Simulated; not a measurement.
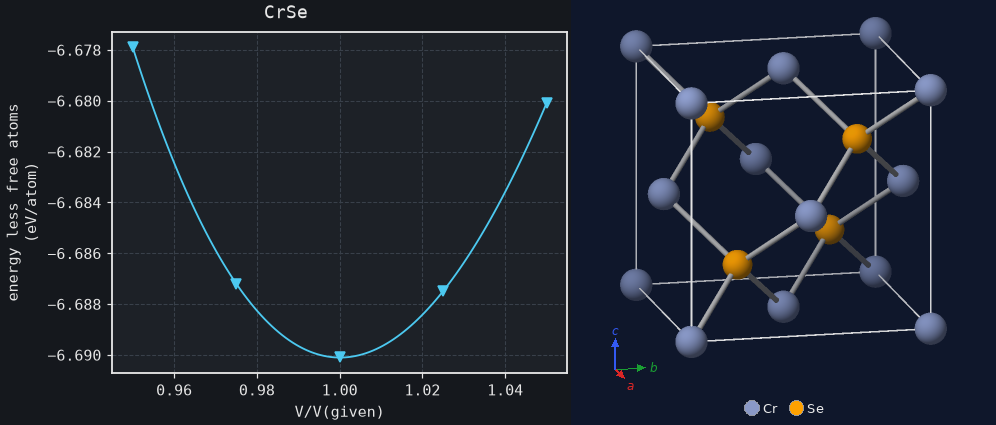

The plot gives the computed energy less free atoms against V/V(given) for CrSe, space group F-43m (No. 216) (cell built by us, not taken from a database). The conventional cell is drawn beside the plot.

The given structure:
```
Cr Se
1.0
     0.00000    2.90390    2.90390
     2.90390    0.00000    2.90390
     2.90390    2.90390    0.00000
Cr Se
1 1
Cartesian
  0.0000 0.0000 0.0000
  1.4520 1.4520 1.4520
```

Computed with an electronic-structure code: periodic Kohn-Sham DFT of a crystal at fixed atoms, scaled to the stated factor times the given cell; pressure positive in compression, energy less spherical unpolarised free atoms. Level: PBE, collinear spin. The state reached is ferromagnetic.

method all-electron LAPW; relativity scalar; k mesh 10×10×10; occupations Fermi–Dirac; smearing width 0.08 eV; basis error target 0.25 (meV/atom); nucleus Gaussian.

V(given) is 24.49 Å³/atom.

From this curve and the settings, what does the calculation give for the pressure and cell moment at the same points?

The pressure falls from 3.342 GPa at V/V(given) 0.950 to −2.517 GPa at 1.050, and changes sign near 1.000. The cell moment stays at about 4.000 μB.

| V/V(given) | pressure (GPa) | cell moment (μB) |
| --- | --- | --- |
| 0.950 | 3.342 | 3.998 |
| 0.975 | 1.565 | 4.000 |
| 1.000 | 0.011 | 4.000 |
| 1.025 | −1.341 | 4.000 |
| 1.050 | −2.517 | 4.000 |

Note: the moment on Cr can depend on the start.

Cost: 5 timed runs behind this (inputs of 2 atoms) took 84 s to 1.9 min of wall time each (median 90 s), on one thread of Arm Neoverse V1. Launch command: `dft run input.yaml --threads 1 --pin off --max-ram 3072MiB --backend cpu --events-out ev --progress --plain --runs-dir out`. The hosts were shared, so the times are rough. The program was a development build.
